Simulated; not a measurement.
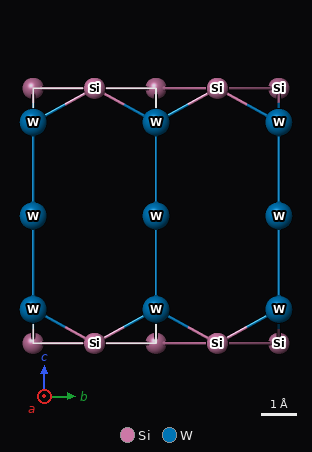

A crystal of Si₂W₃ (a generated structure, set up in P4/mmm) (coarse preliminary run), before the relaxation. A ball-and-stick model of the cell of the calculation, repeated 1 × 2 × 1 with one cell outlined, seen along the a axis.

All numbers below come from an electronic-structure code, DFT PBE, scalar-relativistic, plane waves, PAW.

Input file:
```yaml
crystal:
  lattice:
    - [3.57741431, 0.0, 0.0]
    - [0.0, 3.57741431, 0.0]
    - [0.0, 0.0, 7.42431623]
  atoms:
    - { symbol: Si, position: [0.5, 0.0, 0.0] }
    - { symbol: Si, position: [0.0, 0.5, 0.0] }
    - { symbol: W, position: [0.0, 0.0, 0.13301175] }
    - { symbol: W, position: [0.0, 0.0, 0.86698825] }
    - { symbol: W, position: [0.0, 0.0, 0.5] }
basis:
  ecutwfc: 420
kpoints:
  mp_grid: { grid: [6, 6, 4] }
hamiltonian:
  xc: pbe
scf:
  occupations: { method: gaussian, width: 0.1 }
  lower_state_search: "off"
output:
  forces: true
  stress: true
  eigenvalues: true
relax:
  adjacent_minimum: "off"
  f_tol: 0.04
  max_steps: 70
  cell: { stress_tol: 0.4 }
```

Command:
```bash
dft run input.yaml --threads 1 --pin off --max-ram 2560MiB --backend cpu --events-out ev --progress --plain --runs-dir out
```

Q: What does the optimiser find from here?

A: The energy falls by 3799 meV per atom in 11 accepted moves (14 points after the start). The largest force component goes from 37 to 0.016 eV/Å. The pressure goes from 97.47 to 0.03 GPa. The line search rejected the trial step at point 9 of the run, counted from 0. At 2 points the geometry stayed and the basis and grid were re-selected for the new cell (energy shift of 4.5 meV per atom at most each time). The largest moves relative to the cell, 0.83 Å, are those of W3 and W4. W4 goes along −c. Si stays in place. The volume changes by −4.2 %, with a = b 3.577 → 3.175 Å (−11.2 %), c 7.424 → 9.031 Å (+21.6 %). Some distances before and after: W3–W4 1.975 → 4.072 Å, Si1–W3 2.043 → 2.582 Å, W3–W3 3.577 → 3.175 Å, Si1–Si2 2.530 → 2.245 Å. Near contacts open: W3–W4 (1.98 → 4.07 Å). Among the angles between lasting bonds that change: Si1–W3–Si1 122.2° → 75.9°, Si1–W3–W5 118.9° → 142.1°. The space group stays P4/mmm (No. 123). Cost: 78 s on 1 thread of Intel(R) Xeon(R) Platinum 8259CL CPU @ 2.50GHz (Skylake/Cascade Lake), on a shared host, peak memory 0.42 GiB.

Final geometry:

```xyz
5
Lattice="3.1752 0.0000 0.0000 0.0000 3.1752 0.0000 0.0000 0.0000 9.0313" Properties=species:S:1:pos:R:3 pbc="T T T"
Si    1.5876    3.1752    0.0000
Si    3.1752    1.5876    0.0000
W     3.1752    3.1752    2.0360
W     3.1752    3.1752    6.9954
W     3.1752    3.1752    4.5157
```

The end point in the same view:

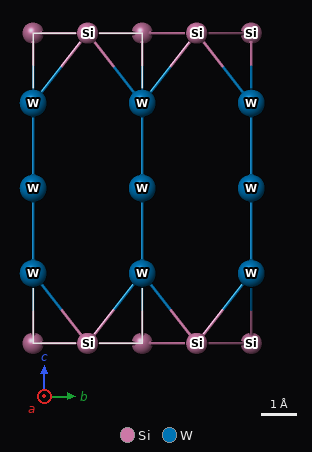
